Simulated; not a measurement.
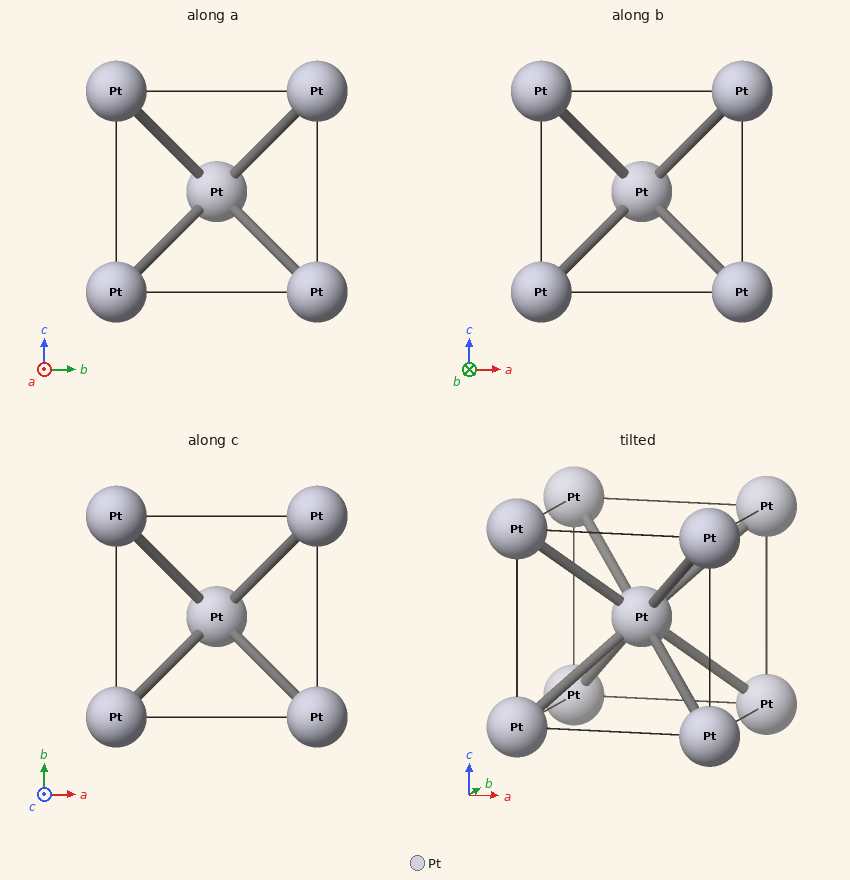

We look at a ball-and-stick model of the crystal along the a axis, along the b axis, along the c axis and slightly off an axis. Lines trace the edges of the conventional unit cell.

Lattice parameters: a = 3.2129 Å, b = 3.2129 Å, c = 3.2129 Å, α = 90.000°, β = 90.000°, γ = 90.000°.

Give the structure in the form of a CIF in P1 with every atom of the cell.

```cif
data_structure
_symmetry_space_group_name_H-M 'P 1'
_symmetry_Int_Tables_number 1
_cell_length_a 3.2129
_cell_length_b 3.2129
_cell_length_c 3.2129
_cell_angle_alpha 90.000
_cell_angle_beta 90.000
_cell_angle_gamma 90.000
_cell_volume 33.17
loop_
_atom_site_label
_atom_site_type_symbol
_atom_site_fract_x
_atom_site_fract_y
_atom_site_fract_z
_atom_site_occupancy
Pt1 Pt 0.0000 0.0000 0.0000 1
Pt2 Pt 0.5000 0.5000 0.5000 1
```

Its origin is a structure type filled with this element by a generator (whether the element takes this form wasn't checked). Earlier steps of the study may have refined or changed the cell and positions. It was run through an electronic-structure code as a DFT input.

At this level of theory the cell isn't at rest (stretched, at -8 GPa), so its distances can differ from those at equilibrium, the more so the softer the solid.

The PBE single point behind this took 0.39 s of wall time on 4 threads (processor not recorded). The program was a development build.
